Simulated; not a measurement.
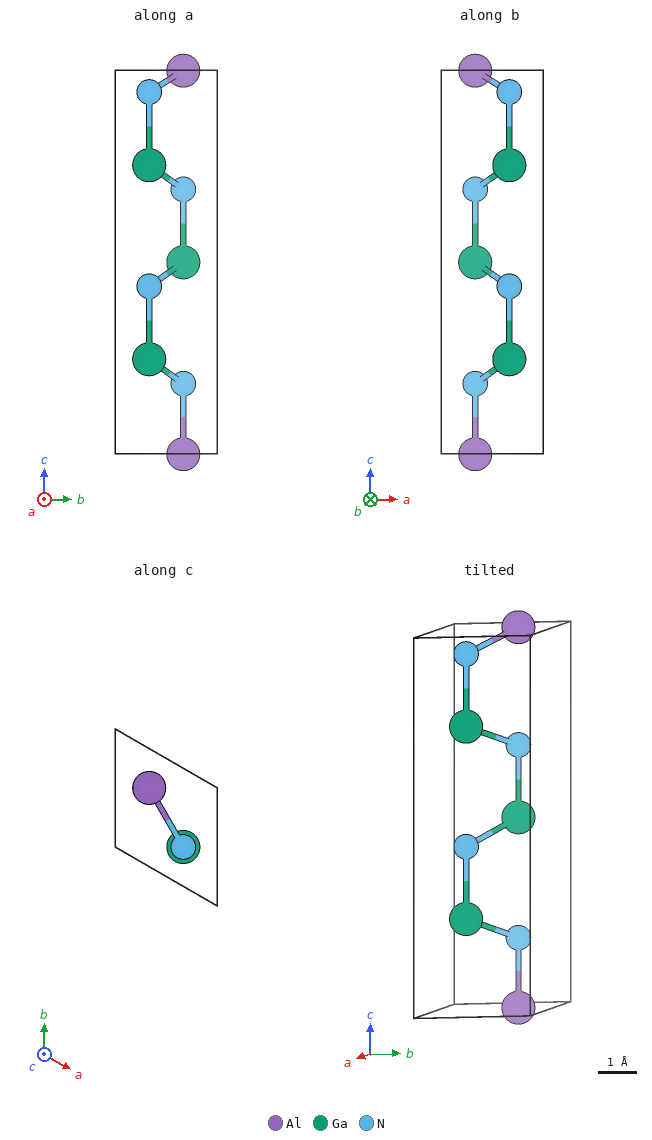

Ball-and-stick representation of a periodic structure, projected along the a axis, along the b axis, along the c axis and slightly off an axis. The conventional unit cell is drawn as a box.

Lattice parameters: a = 3.163 Å, b = 3.163 Å, c = 10.278 Å, α = 90.00°, β = 90.00°, γ = 120.00°.

### Record the structure as a table of Wyckoff sites, with free fractional coordinates to two decimals.

Space group P3m1 (No. 156).
| atom | site | x | y | z |
| --- | --- | --- | --- | --- |
| Al | 1b | 0.3333 | 0.6667 | 0.00 |
| Ga | 1b | 0.3333 | 0.6667 | 0.50 |
| Ga | 1c | 0.6667 | 0.3333 | 0.25 |
| Ga | 1c | 0.6667 | 0.3333 | 0.75 |
| N | 1b | 0.3333 | 0.6667 | 0.18 |
| N | 1b | 0.3333 | 0.6667 | 0.69 |
| N | 1c | 0.6667 | 0.3333 | 0.44 |
| N | 1c | 0.6667 | 0.3333 | 0.94 |

Starting structure: a structure type filled with these elements by a generator (whether the compound takes this form wasn't checked). Earlier steps of the study may have refined or changed the cell and positions. The program was used for an electronic-structure calculation on it.
